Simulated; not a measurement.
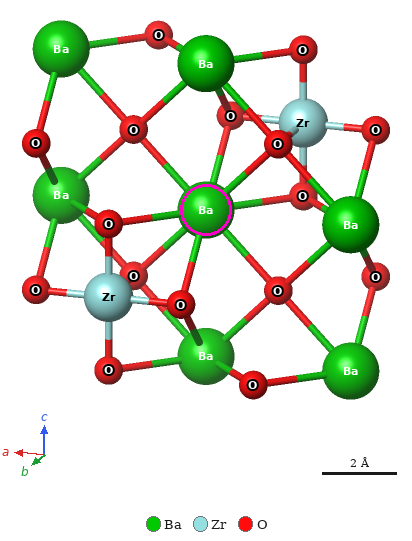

Perfect BaZrO3. Style: ball-and-stick. Shown: the atoms within 6.0 Å of one point, in a slice 3.4 Å thick across the line of sight, from a free direction.

All numbers below come from an electronic-structure code, DFT, PBEsol, PAW, plane waves. (plane-wave cutoff 420 eV; k-point mesh 1 × 1 × 1; mesh shifted by (0.25, 0.25, 0.25); no spin polarisation) Fermi-Dirac smearing of 0.01 eV. A uniform background neutralises the charged cell. The axes drawn are those of the host's conventional cell.

A barium atom is taken out (a vacancy) at the ringed place, in charge state −2. The supercell has 40 sites, and the atoms are relaxed at the host's cell.

Question: How do the neighbours respond?

Answer: Around the empty Ba site the host had 12 O at 2.96 Å; after relaxation the nearest atoms are 12 O at 3.07 to 3.09 Å, 8 Zr at 3.58 to 3.60 Å. Of the host's atoms, an oxygen atom moves furthest from its site, by 0.13 Å.

The relaxed defect, seen from the same direction:

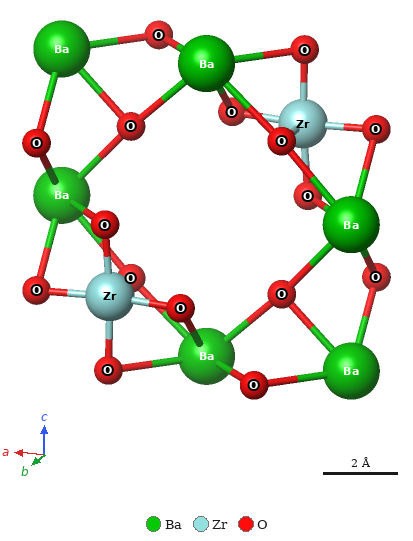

Limits of the set-up: the periodic images lie only 8.4 Å apart, so the values are limited by the cell's size; the cell is charged, on a uniform background, and energies carry no finite-size correction.

Cost: the PBEsol relaxation behind this (39 atoms in its input) needed 2.8 s of wall time on one NVIDIA GB200 GPU, with 8 threads of Arm Neoverse V2. Command: `dft run in.yaml --threads 8 --pin off --max-ram 118750MiB --runs-dir r --events-out ev --progress --plain --backend cuda --devices 0, --max-vram 170GiB`. The machine was shared, and the program was a development build.
